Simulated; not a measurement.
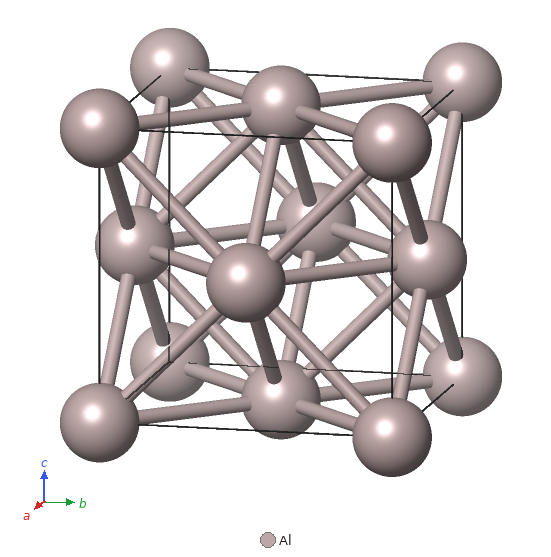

The figure gives a ball-and-stick picture of the atoms, viewed slightly off an axis. The conventional unit cell is outlined; an atom on or near a face, edge or corner is repeated at each equivalent position.

Al, face-centred cubic (Cu type), space group Fm-3m (No. 225), a = 4.041 Å, b = 4.041 Å, c = 4.041 Å, α = 90.00°, β = 90.00°, γ = 90.00°. The initial geometry was a structure type filled with this element by a generator (whether the element takes this form wasn't checked). Earlier steps of the study may have refined or changed the cell and positions. A calculation with the program used it as input.

This one geometry was computed with an electronic-structure code (DFT, plane waves, PAW) at three levels of theory: LDA, r2SCAN and PBE.

Which level gives the highest pressure at this volume, and what does that say about its equilibrium volume?

Highest: PBE (0.0 GPa), which points to the largest equilibrium volume. Lowest, with the smallest volume: LDA (-3.3 GPa) and r2SCAN (-3.0 GPa). Levels within 0.5 GPa of each other can't be told apart.

How does the band gap change with the level of theory?

All levels give a metal.

Collect the results in a table.

| level | cutoff (eV) | k-mesh of the run's cell | gap (eV) | pressure (GPa) |
| --- | --- | --- | --- | --- |
| LDA | 420 | 26×26×26 | metal | -3.3 |
| r2SCAN | 500 | 26×26×26 | metal | -3.0 |
| PBE | 420 | 26×26×26 | metal | 0.0 |

Gaps are taken on the k-mesh, the band path or extra points of each run.

Wall time of the runs: PBE single point, 33 s; LDA single point, 33 s; r2SCAN single point, 73 s. They ran on one thread of Arm Neoverse V2. Launch command: `dft run input.yaml --threads 1 --pin off --max-ram 2560MiB --backend cpu --events-out ev --progress --plain --runs-dir out`. Each time covers all that its run computed. The hosts were shared, so the times are rough. The program was a development build.
